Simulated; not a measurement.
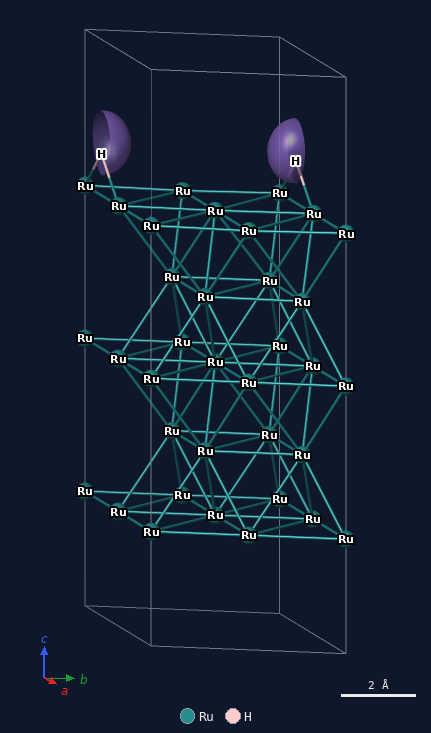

HRu₂₀ (slab). Isosurface of the ELF at 0.65 (purple), seen slightly off an axis. Core shells and regions of very low density are left out. Sticks mark near contacts.

Relaxed with some atoms or directions held in place (force components of up to 0.7 eV/Å remain); computed without spin polarisation.

Theory: DFT PBE, scalar-relativistic, plane waves, PAW.

> What do the ELF domains correspond to?

At this value the surface marks out one region around a hydrogen nucleus, counted in one cell of 21 atoms. Counts are for one cell; the picture repeats the cell along the surface.

Values along some short contacts:
Ru–H (1.81 Å): the ELF climbs to about 1 towards the hydrogen. Ru–Ru (2.59 Å): the ELF is about 0.35 at the midpoint.

> Does the calculation make it a metal, or give it a gap?

It is metallic or semimetallic at this level of theory: no gap opens.

The PBE relaxation behind this (21 atoms in its input) took 7.9 min of wall time on 8 threads of Arm Neoverse V1, with a peak memory of 7.2 GiB. The host was shared, so the time is rough. The program was a development build.
